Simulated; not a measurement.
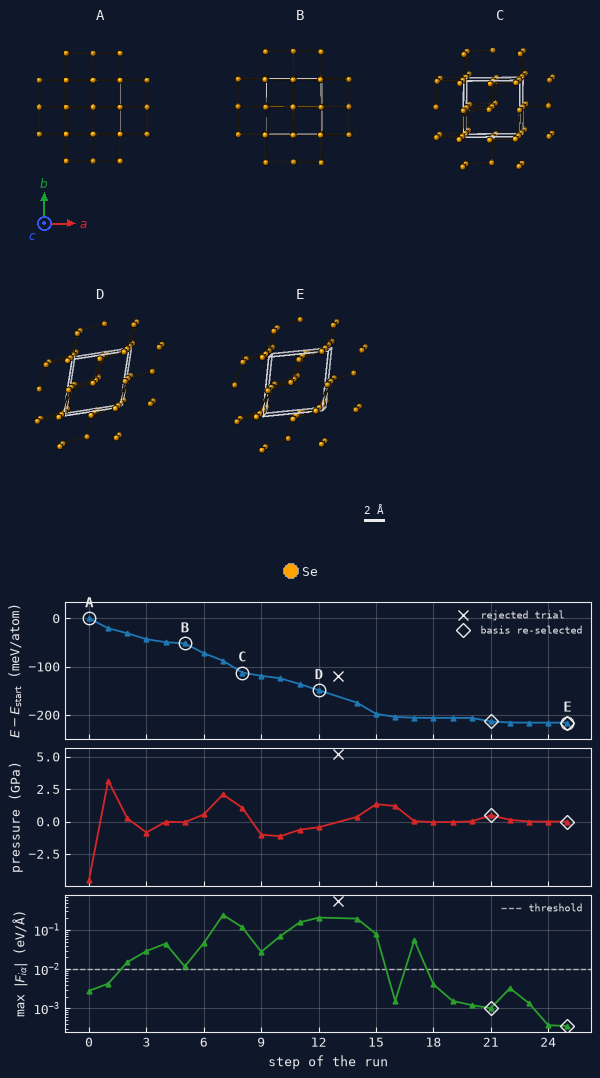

Frames of a relaxation of crystalline Se (a generated structure, set up in I4_1/amd), marked on the history of the run. Style: ball-and-stick. Shown: the conventional cell (2 times the calculation's cell), along the c axis. Lengths and directions refer to the drawn axes.

Phase: beta-Sn type.

Method: DFT, PBEsol, plane waves (420 eV) with PAW, scalar-relativistic. (plane-wave cutoff 420 eV; k-point mesh 12 × 12 × 8; occupations fermi dirac; smearing width 0.1 eV; no spin polarisation; cell and atoms relaxed; force threshold 0.01 eV/Å; at most 60 steps)

### Describe the path.

The largest moves relative to the cell, 0.44 Å, are those of Se atoms. The volume changes by +7.4 %, with a = b 5.515 → 6.150 Å (+11.5 %), c 3.011 → 2.792 Å (−7.3 %), α 90.0° → 103.8°, β 90.0° → 103.8°, γ 90.0° → 78.0°. Some distances before and after: Se–Se 2.859 → 3.887 Å, Se–Se 2.859 → 2.511 Å, Se–Se 3.011 → 2.792 Å. Bond angles that change, for instance: Se–Se–Se 94.0° → 129.9°. The space group (tolerance 0.01 Å) goes from I4_1/amd (No. 141) to C2/c (No. 15). The energy falls by 216 meV per atom in 22 accepted moves (25 points after the start). The largest force component goes from 0.0028 to 0.00035 eV/Å. Pressure: −4.48 GPa at the start and 0.00 GPa at the end. The line search rejected the trial step at point 13 of the run, counted from 0. At 2 points the geometry stayed and the basis and grid were re-selected for the new cell (energy shift of 7.3 meV per atom at most each time). The program noted that a PAW file was made for another functional than the run's. Energy changes below include the shifts from bases selected anew. From step 0 to 5: Se atoms move most (0.02 Å), volume −5.8 %, energy −51.9 meV per atom. From step 5 to 8: Se atoms move most (0.09 Å), volume −0.4 %, energy −60.3 meV per atom. From step 8 to 12: Se atoms move most (0.14 Å), volume +0.5 %, energy −36.5 meV per atom. From step 12 to 25: Se atoms move most (0.17 Å), volume +14.0 %, energy −67.3 meV per atom.

```json
{"step": "0", "E − E(0), meV/atom": "0.00", "largest force component, eV/Å": "0.0028", "pressure, GPa": "-4.48", "volume, Å³/atom": "22.899", "note": ""}
{"step": "1", "E − E(0), meV/atom": "-20.58", "largest force component, eV/Å": "0.0043", "pressure, GPa": "3.15", "volume, Å³/atom": "20.624", "note": ""}
{"step": "2", "E − E(0), meV/atom": "-30.86", "largest force component, eV/Å": "0.0151", "pressure, GPa": "0.24", "volume, Å³/atom": "21.337", "note": ""}
{"step": "3", "E − E(0), meV/atom": "-43.23", "largest force component, eV/Å": "0.0292", "pressure, GPa": "-0.84", "volume, Å³/atom": "21.625", "note": ""}
{"step": "4", "E − E(0), meV/atom": "-49.29", "largest force component, eV/Å": "0.0452", "pressure, GPa": "-0.02", "volume, Å³/atom": "21.589", "note": ""}
{"step": "5", "E − E(0), meV/atom": "-51.95", "largest force component, eV/Å": "0.0118", "pressure, GPa": "-0.05", "volume, Å³/atom": "21.577", "note": ""}
{"step": "6", "E − E(0), meV/atom": "-72.21", "largest force component, eV/Å": "0.0469", "pressure, GPa": "0.55", "volume, Å³/atom": "21.407", "note": ""}
{"step": "7", "E − E(0), meV/atom": "-87.56", "largest force component, eV/Å": "0.2438", "pressure, GPa": "2.09", "volume, Å³/atom": "21.291", "note": ""}
{"step": "8", "E − E(0), meV/atom": "-112.23", "largest force component, eV/Å": "0.1192", "pressure, GPa": "1.07", "volume, Å³/atom": "21.484", "note": ""}
{"step": "9", "E − E(0), meV/atom": "-118.97", "largest force component, eV/Å": "0.0279", "pressure, GPa": "-1.02", "volume, Å³/atom": "21.930", "note": ""}
{"step": "10", "E − E(0), meV/atom": "-124.16", "largest force component, eV/Å": "0.0703", "pressure, GPa": "-1.13", "volume, Å³/atom": "21.906", "note": ""}
{"step": "11", "E − E(0), meV/atom": "-135.92", "largest force component, eV/Å": "0.1565", "pressure, GPa": "-0.64", "volume, Å³/atom": "21.611", "note": ""}
{"step": "12", "E − E(0), meV/atom": "-148.72", "largest force component, eV/Å": "0.2087", "pressure, GPa": "-0.44", "volume, Å³/atom": "21.582", "note": ""}
{"step": "13", "E − E(0), meV/atom": "-119.52", "largest force component, eV/Å": "0.5579", "pressure, GPa": "5.18", "volume, Å³/atom": "21.515", "note": "rejected"}
{"step": "14", "E − E(0), meV/atom": "-174.48", "largest force component, eV/Å": "0.1969", "pressure, GPa": "0.36", "volume, Å³/atom": "22.054", "note": ""}
{"step": "15", "E − E(0), meV/atom": "-197.56", "largest force component, eV/Å": "0.0799", "pressure, GPa": "1.34", "volume, Å³/atom": "22.924", "note": ""}
{"step": "16", "E − E(0), meV/atom": "-204.05", "largest force component, eV/Å": "0.0015", "pressure, GPa": "1.20", "volume, Å³/atom": "23.608", "note": ""}
{"step": "17", "E − E(0), meV/atom": "-205.73", "largest force component, eV/Å": "0.0548", "pressure, GPa": "0.03", "volume, Å³/atom": "24.394", "note": ""}
{"step": "18", "E − E(0), meV/atom": "-206.14", "largest force component, eV/Å": "0.0041", "pressure, GPa": "-0.04", "volume, Å³/atom": "24.375", "note": ""}
{"step": "19", "E − E(0), meV/atom": "-206.15", "largest force component, eV/Å": "0.0016", "pressure, GPa": "-0.04", "volume, Å³/atom": "24.364", "note": ""}
{"step": "20", "E − E(0), meV/atom": "-206.16", "largest force component, eV/Å": "0.0012", "pressure, GPa": "0.01", "volume, Å³/atom": "24.336", "note": ""}
{"step": "21", "E − E(0), meV/atom": "-213.49", "largest force component, eV/Å": "0.0010", "pressure, GPa": "0.48", "volume, Å³/atom": "24.336", "note": "same geometry, new basis"}
{"step": "22", "E − E(0), meV/atom": "-215.65", "largest force component, eV/Å": "0.0033", "pressure, GPa": "0.13", "volume, Å³/atom": "24.486", "note": ""}
{"step": "23", "E − E(0), meV/atom": "-215.95", "largest force component, eV/Å": "0.0013", "pressure, GPa": "0.00", "volume, Å³/atom": "24.600", "note": ""}
{"step": "24", "E − E(0), meV/atom": "-215.96", "largest force component, eV/Å": "0.0004", "pressure, GPa": "0.00", "volume, Å³/atom": "24.593", "note": ""}
{"step": "25", "E − E(0), meV/atom": "-215.98", "largest force component, eV/Å": "0.0004", "pressure, GPa": "0.00", "volume, Å³/atom": "24.593", "note": "same geometry, new basis"}
```

The PBEsol relaxation behind this (2 atoms in its input) needed 2.4 min of wall time on 2 threads of Arm Neoverse V2. The host was shared, so the time is rough. The program was a development build.
